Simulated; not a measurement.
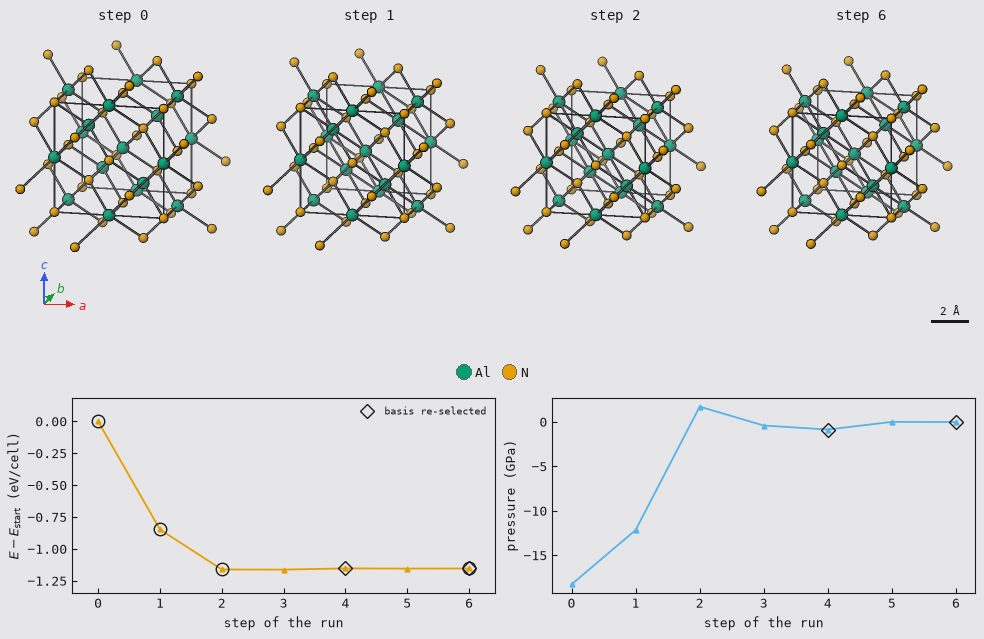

Frames of a relaxation of crystalline AlN (a generated structure, set up in Fd-3m) (coarse preliminary run), marked on the history of the run. A ball-and-stick model of the conventional cell (4 times the calculation's cell), seen slightly off an axis. Lengths and directions refer to the drawn axes.

These are results of DFT PBE, scalar-relativistic, plane waves, PAW, not measurements.

The input:
```yaml
crystal:
  lattice:
    - [0.0, 3.11776987, 3.11776987]
    - [3.11776987, 0.0, 3.11776987]
    - [3.11776987, 3.11776987, 0.0]
  atoms:
    - { symbol: Al, position: [0.75, 0.75, 0.75] }
    - { symbol: Al, position: [0.5, 0.5, 0.5] }
    - { symbol: "N", position: [0.0, 0.0, 0.0] }
    - { symbol: "N", position: [0.25, 0.25, 0.25] }
basis:
  ecutwfc: 420
kpoints:
  mp_grid: { grid: [6, 6, 6] }
hamiltonian:
  xc: pbe
scf:
  occupations: { method: gaussian, width: 0.1 }
  lower_state_search: "off"
output:
  forces: true
  stress: true
  eigenvalues: true
relax:
  adjacent_minimum: "off"
  f_tol: 0.04
  max_steps: 70
  cell: { stress_tol: 0.4 }
```

Launched with:
```bash
dft run input.yaml --threads 1 --pin off --max-ram 2560MiB --backend cpu --events-out ev --progress --plain --runs-dir out
```

Describe the path.

Answer. Over 4 accepted moves (6 points after the start) the energy falls by 1.152 eV per cell of the calculation. All forces vanish by symmetry, so only the cell relaxes. The pressure goes from −18.26 to −0.01 GPa. At 2 points the geometry stayed and the basis and grid were re-selected for the new cell (energy shift of 9.6 meV per cell of the calculation at most each time). No atom moves by more than 0.005 Å relative to the cell. The drawn cell changes as follows: a = b = c 6.236 → 5.648 Å (−9.4 %); the volume changes by −25.7 %. Among the contacts that change: Al1–N3 2.700 → 2.446 Å, Al1–Al2 2.700 → 2.446 Å. The space group stays Fd-3m (No. 227). Energy changes below include the shifts from bases selected anew. From step 0 to 1: volume −13.9 %, energy −0.847 eV per cell of the calculation. From step 1 to 2: volume −14.6 %, energy −0.313 eV per cell of the calculation. From step 2 to 6: volume +1.1 %, energy +7.7 meV per cell of the calculation.

Time and hardware: the PBE cell relaxation behind this (4 atoms in its input) took 12 s of wall time on one thread of Intel Xeon at 2.7 GHz, with a peak memory of 0.33 GiB. The host was shared with other jobs. The program was a development build.
